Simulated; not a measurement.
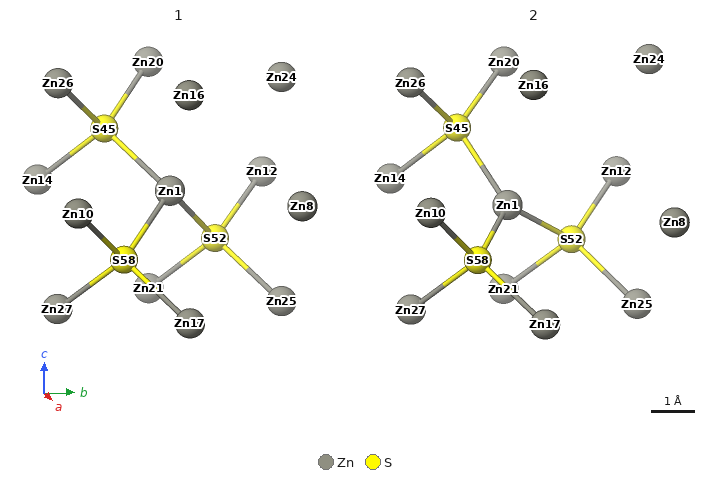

Two geometries of a defect cell of composition Zn31S31, drawn at one scale. One is the start of a relaxation, the other its converged end. The picture is a ball-and-stick view of the atoms within 4.2 Å of the atom that moves most (axes of the cell of the calculation (origin shifted)), seen slightly off an axis.

The calculation used DFT, PBEsol, PAW, plane waves. (plane-wave cutoff 420 eV; k-point mesh 1 × 1 × 1; mesh shifted by (0.25, 0.25, 0.25); no spin polarisation; atoms relaxed in a fixed cell; force threshold 0.03 eV/Å; at most 80 steps)

> Which geometry has the lower energy?

Structure 2 is the relaxed one. The atom that moves furthest is Zn1 (0.63 Å along [−1 −1 −1]). Largest moves by element: Zn 0.63 Å, S 0.16 Å. The cell stays as it was. Some distances before and after: Zn1–S58 2.346 → 2.236 Å, Zn1–S52 2.331 → 2.237 Å, Zn1–S45 2.302 → 2.237 Å, Zn27–S58 2.304 → 2.354 Å. Bond angles that change, for instance: Zn1–S58–Zn27 111.1° → 94.2°, Zn1–S52–Zn21 109.7° → 94.2°, Zn1–S45–Zn14 109.1° → 94.2°. Over 5 geometry steps the energy falls by 2.453 eV per cell of the calculation. The largest force component goes from 1.1 to 0.0072 eV/Å. Cost: 4.9 s on 1 × NVIDIA GB200 with 8 threads of Arm Neoverse-V2, peak memory 1.9 GiB.
